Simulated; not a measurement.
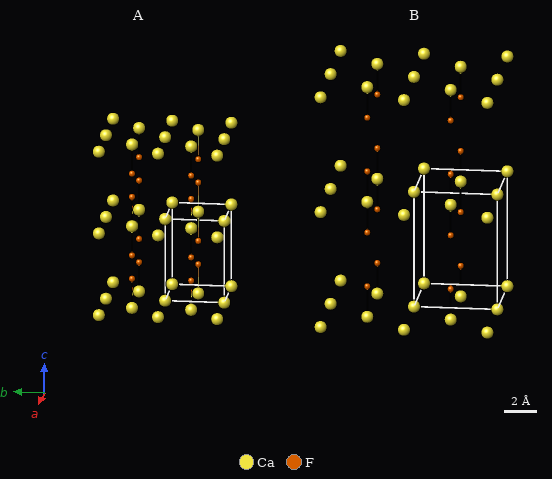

Two geometries of crystalline CaF (a generated structure, set up in P4/mmm) (coarse preliminary run), drawn at one scale. One is the start of a relaxation, the other its converged end. The picture is a ball-and-stick view of the cell of the calculation, repeated 2 × 2 × 2 with one cell outlined, seen from a free direction.

The calculation used an electronic-structure code, DFT PBE, scalar-relativistic, plane waves, PAW. Settings: plane-wave cutoff 420 eV; k-point mesh 4 × 4 × 4; occupations gaussian; smearing width 0.1 eV; no spin polarisation; cell and atoms relaxed; force threshold 0.04 eV/Å; at most 70 steps.

### Which one is relaxed?

Structure B is the relaxed one. After 14 accepted moves (18 points after the start) the energy has fallen by 1786 meV per atom. Largest force component: 13 eV/Å at the start, 0.0015 eV/Å at the end. The pressure goes from 33.69 to 0.31 GPa. At 4 points the geometry stayed and the basis and grid were re-selected for the new cell (energy shift of 157 meV per atom at most each time). The largest moves relative to the cell, 0.69 Å, are those of F atoms. Ca stays in place. Cell: a = b 3.785 → 5.335 Å (+40.9 %), c 5.405 → 7.595 Å (+40.5 %). Volume +179.1 %. Near-neighbour distances that change, for instance: F–F 1.539 → 3.550 Å, Ca–Ca 2.676 → 3.772 Å, Ca–F 1.933 → 2.023 Å. The space group stays P4/mmm (No. 123).

Limits of the set-up: the k-point mesh may be coarse for a cell with partly filled bands.

Run time: the PBE cell relaxation behind this (4 atoms in its input) took 30 s on one thread of AMD EPYC 9R14 (Zen 4), with a peak memory of 0.5 GiB. Launch command: `dft run input.yaml --threads 1 --pin off --max-ram 2560MiB --backend cpu --events-out ev --progress --plain --runs-dir out`. The host was shared, and the program was a development build.
